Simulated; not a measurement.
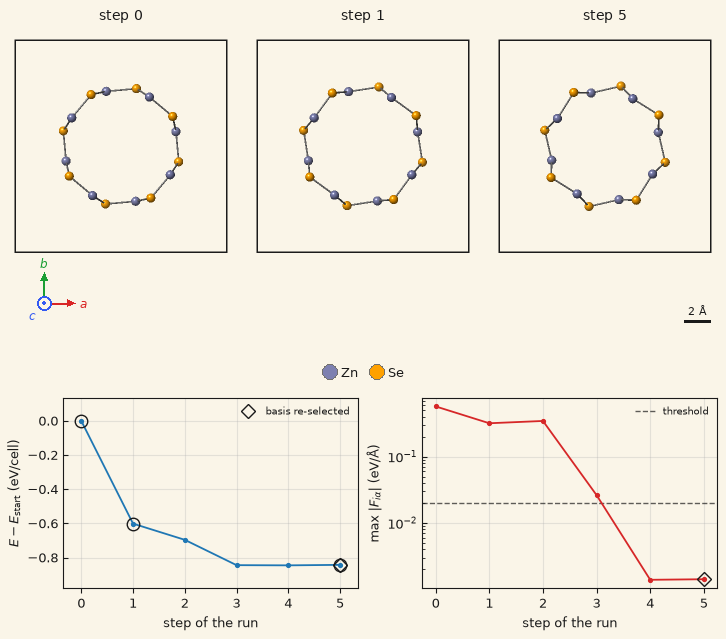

Frames of a relaxation of a wire of composition ZnSe, marked on the history of the run. A ball-and-stick model of the 2 repeat of the cell, with the vacuum cut short, seen along the c axis.

Case: (4,4) tube.

Method: DFT PBE, scalar-relativistic, plane waves, PAW. Settings: plane-wave cutoff 420 eV; k-point mesh 1 × 1 × 11; occupations gaussian; smearing width 0.05 eV; no spin polarisation; cell relaxed at fixed a, b, alpha, beta, gamma; force threshold 0.02 eV/Å; at most 45 steps.

What happens along the run?

Answer. The largest moves relative to the centre of the atoms, 0.20 Å, are those of Se atoms. By element the largest moves are Se 0.20 Å, Zn 0.14 Å. Along the periodic axis the drawn cell goes c 8.178 → 7.968 Å (−2.6 %). Among the contacts that change: Se–Zn 2.343 → 2.381 Å, Se–Zn 2.369 → 2.399 Å. Among the angles between lasting bonds that change: Zn–Se–Zn 113.4° → 106.2°, Se–Zn–Se 119.3° → 112.3°, Zn–Se–Zn 119.3° → 112.3°. Over 4 accepted moves (5 points after the start) the energy falls by 0.842 eV per cell of the calculation. The largest force component goes from 0.57 to 0.0014 eV/Å. The SCF was repeated once at an unchanged geometry on a basis and grid sized afresh for the cell, which shifted the energy by 2.9 meV per cell of the calculation at most. The run took 4.1 min on 4 threads of Arm Neoverse V1 (shared host), peak memory 3.9 GiB. Energy changes below include the shifts from bases selected anew. From step 0 to 1: Se atoms move most (0.13 Å), energy −0.601 eV per cell of the calculation. From step 1 to 5: Zn atoms move most (0.11 Å), energy −0.241 eV per cell of the calculation.

| step | E − E(0), meV/atom | largest force component, eV/Å | note |
| --- | --- | --- | --- |
| 0 | 0.00 | 0.5711 |  |
| 1 | -37.57 | 0.3184 |  |
| 2 | -43.49 | 0.3448 |  |
| 3 | -52.76 | 0.0263 |  |
| 4 | -52.83 | 0.0014 |  |
| 5 | -52.65 | 0.0014 | same geometry, new basis |
